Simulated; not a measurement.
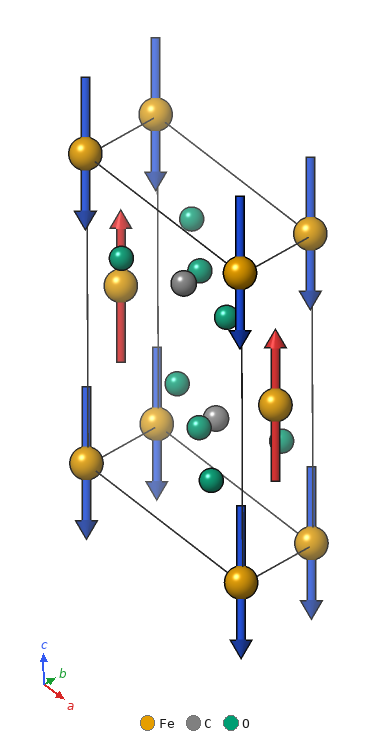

Shown here is a spheres-only view of the crystal, taken slightly off an axis. The outline marks the cell (the run's own, in a reduced setting). Arrows are the site magnetic moments above 0.25 μB (those induced on non-metal atoms are left out); longer means larger, and red and blue are up and down (without spin-orbit coupling the axis itself is arbitrary).

This is the lowest state found for FeCO₃. The numbers come from DFT, PAW plane waves, PBE, using plane waves to 420 eV, k-points about 0.31 Å⁻¹ apart, Fermi-Dirac smearing of 0.1 eV, collinear spins.

Question: What order do the moments form, and how large are they?

Answer: Antiferromagnetic (within this cell). Site moments: 1 Fe +3.3 μB and 1 Fe −3.3 μB. The net spin moment of the whole cell is 0.0 μB.

Shown is a known structure type with the cell strained and the atoms shaken on purpose, as it stood before any relaxation. The program was used for an electronic-structure calculation on it.

At this level of theory the cell isn't at rest (stretched, at -9 GPa and force components up to 2.5 eV/Å), so its distances can differ from those at equilibrium, the more so the softer the solid, and its magnetic state may change on relaxation.

Timing: the run behind this (10 atoms in its input) took 2 min of wall time on 2 threads (processor not recorded). The program was a development build.
